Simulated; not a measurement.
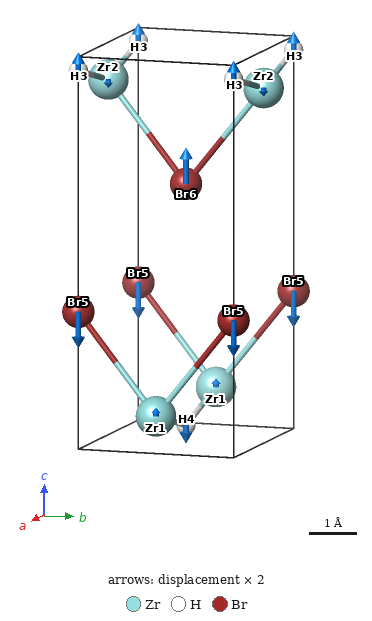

This is a relaxation of crystalline ZrHBr (a generated structure, set up in Pmmn). The starting structure is drawn; blue arrows show the displacements (the part carried along by the change of the cell is left out), 2 times their true length.

Style: ball-and-stick. Shown: the cell of the calculation, slightly off an axis.

Level of theory: DFT, PAW plane waves, PBE.

The input:
```yaml
crystal:
  lattice:
    - [4.085284, 0.0, 0.0]
    - [0.0, 3.554277, 0.0]
    - [0.0, 0.0, 8.636069]
  atoms:
    - { symbol: Zr, position: [0.0, 0.5, 0.095] }
    - { symbol: Zr, position: [0.5, 0.0, 0.905] }
    - { symbol: H, position: [0.0, 0.0, 0.965] }
    - { symbol: H, position: [0.5, 0.5, 0.035] }
    - { symbol: Br, position: [0.0, 0.0, 0.35] }
    - { symbol: Br, position: [0.5, 0.5, 0.65] }
  symmetry: { tolerance: 0.0003 }
kpoints:
  mp_grid: { grid: [5, 5, 2], shift: [0, 0, 0] }
magnetization:
  spin_polarized: false
scf:
  occupations: { method: gaussian, width: 0.0103 }
hamiltonian:
  pseudopotentials: { kind: paw }
  xc: pbe
basis:
  ecutwfc: "36.7 Ry"
output:
  forces: true
  stress: true
  eigenvalues: true
relax:
  max_steps: 40
  cell: {}
```

Run as
```bash
dft run input.yaml --threads 1 --pin off --max-ram 2560MiB --backend cpu --events-out ev --progress --plain --runs-dir out
```

> Atoms of which element are displaced furthest, and by how much?

Bromine: up to 0.40 Å, against 0.20 Å for hydrogen.

> What did the optimiser do to the structure, and how much energy did it gain?

The largest moves relative to the cell, 0.40 Å, are those of Br5 and Br6. Br5 goes along −c. By element the largest moves are Br 0.40 Å, H 0.20 Å, Zr 0.09 Å. Cell: a 4.085 → 3.823 Å (−6.4 %), b 3.554 → 3.358 Å (−5.5 %), c 8.636 → 10.149 Å (+17.5 %). Volume +3.9 %. Near-neighbour distances that change, for instance: Zr1–Zr1 3.554 → 3.358 Å, Zr1–Br5 2.830 → 2.683 Å, Zr1–Zr2 3.166 → 3.310 Å, Zr1–H3 2.102 → 2.071 Å. Bond angles that change, for instance: Zr1–H4–Zr1 151.5° → 129.3°, Zr2–H4–Zr2 115.4° → 108.3°, Zr1–H4–Zr2 97.5° → 104.5°. The space group stays Pmmn (No. 59). The energy falls by 0.507 eV per cell of the calculation in 10 accepted moves (13 points after the start). The largest force component goes from 1.8 to 0.0036 eV/Å. The pressure goes from −2.28 to 0.02 GPa. The line search rejected the trial steps at points 6, 7 of the run, counted from 0. At 1 point the geometry stayed and the basis and grid were re-selected for the new cell (energy shift of 2.7 meV per cell of the calculation at most each time).

Time and hardware: the run behind this (6 atoms in its input) needed 87 s of wall time on one thread of Arm Neoverse V1, with a peak memory of 0.41 GiB. The host was shared, and the program was a development build.
